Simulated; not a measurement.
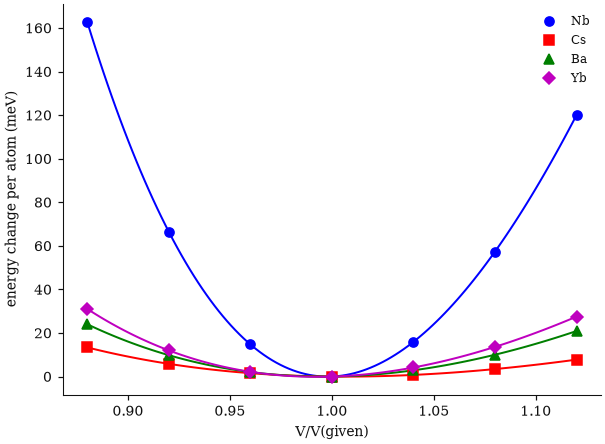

Caption: Energy change per atom against V/V(given), with one curve for each element, for Ba, Cs, Nb and Yb (all in space group P6_3/mmc (No. 194)).

Settings that differ: Nb: k mesh 14×14×7; Cs: k mesh 8×8×4; Ba: k mesh 9×9×5; Yb: k mesh 11×11×6; V(given) differs: Nb 18.59 Å³/atom, Cs 124.10 Å³/atom, Ba 66.35 Å³/atom, Yb 35.13 Å³/atom.

The fitted equilibrium volumes, smallest first, are Nb 18.6, Yb 34.9, Ba 66.1, Cs 124.8 Å³/atom. The fitted bulk moduli, smallest first, are Cs 2, Ba 8, Yb 19, Nb 166 GPa.

Computed with an electronic-structure code: plane-wave DFT, scalar-relativistic PAW made under PBE with cores redone for the functional, no dispersion; the given relaxed cell is scaled uniformly, energy at zero smearing counts from the unscaled cell, pressure at the given Fermi-Dirac smearing is positive in compression. Level: r2SCAN, no spin polarisation.

wave cutoff 500 eV; smearing width 0.1 eV.

Input of one of the runs behind the figure:
```
crystal:
  lattice:
    - [4.3385289128, 0.0, 0.0]
    - [-2.1692644564, 3.7572762536, 0.0]
    - [0.0, 0.0, 7.1638561728]
  atoms:
    - { symbol: Ba, position: [0.3333333333, 0.6666666667, 0.25] }
    - { symbol: Ba, position: [0.6666666667, 0.3333333333, 0.75] }
hamiltonian:
  xc: r2scan
  pseudopotentials:
    kind: paw
    paw:
      Ba: "pseudopotentials/Ba.paw"
basis:
  ecutwfc: 500
  fft_grid_basis: typed
kpoints:
  mp_grid: { grid: [9, 9, 5], shift: [0, 0, 0] }
magnetization:
  spin_polarized: false
scf:
  occupations: { method: fermi_dirac, width: 0.1 }
  lower_state_search: "off"
output:
  stress: true
```

Run as:
```bash
dft run input.yaml --threads 1 --pin off --max-ram 3584MiB --backend cpu --events-out ev --progress --plain --runs-dir out
```

Cost: 28 timed runs behind this (r2SCAN equation of state; inputs of 2 atoms) took 11 to 66 s of wall time each (median 22 s), on one thread of Intel Xeon Platinum 8259CL (Skylake/Cascade Lake). The hosts were shared with other jobs. The program was a development build.
